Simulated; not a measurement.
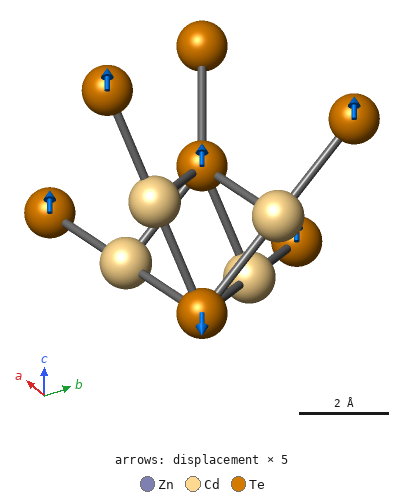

A relaxation of crystalline ZnCd₂Te₃ (a generated structure, set up in P4/mmm) (coarse preliminary run). The starting structure is drawn; blue arrows show the displacements (the part carried along by the change of the cell is left out), 5 times their true length.

A ball-and-stick model of the atoms within 4.2 Å of the atom that moves most (axes of the cell of the calculation), seen from a free direction.

These are results of DFT PBE, scalar-relativistic, plane waves, PAW, not measurements. Set-up: plane-wave cutoff 420 eV; k-point mesh 4 × 4 × 2; occupations gaussian; smearing width 0.1 eV; no spin polarisation; cell and atoms relaxed; force threshold 0.04 eV/Å; at most 70 steps.

Which element moves most?

Answer. Tellurium: up to 0.12 Å, against 0.00 Å for zinc.

Describe the change and its energy.

Answer. The energy falls by 162 meV per atom in 3 accepted moves (4 points after the start). The largest force component goes from 2.3 to 0.0081 eV/Å. Pressure: 10.34 GPa at the start and −0.09 GPa at the end. At 1 point the geometry stayed and the basis and grid were re-selected for the new cell (energy shift of 0.9 meV per atom at most each time). The largest moves relative to the cell, 0.12 Å, are those of Te atoms. Zn and Cd stay in place. The drawn cell changes as follows: a = b 4.058 → 4.274 Å (+5.3 %), c 10.087 → 10.607 Å (+5.2 %); the volume changes by +16.7 %. Some distances before and after: Cd–Te 2.796 → 3.024 Å, Cd–Cd 2.869 → 3.022 Å, Te–Te 3.120 → 3.164 Å. Bond angles that change, for instance: Te–Cd–Te 86.9° → 90.1°, Te–Cd–Te 93.1° → 89.9°, Cd–Te–Cd 93.1° → 89.9°. The space group stays P4/mmm (No. 123).

Limits of the set-up: the k-point mesh is coarse for a cell with partly filled bands.

Run time: the PBE cell relaxation behind this (6 atoms in its input) took 54 s (wall time) on one thread of Arm Neoverse V1, with a peak memory of 0.5 GiB. Launch command: `dft run input.yaml --threads 1 --pin off --max-ram 2560MiB --backend cpu --events-out ev --progress --plain --runs-dir out`. The host was shared with other jobs. The program was a development build.
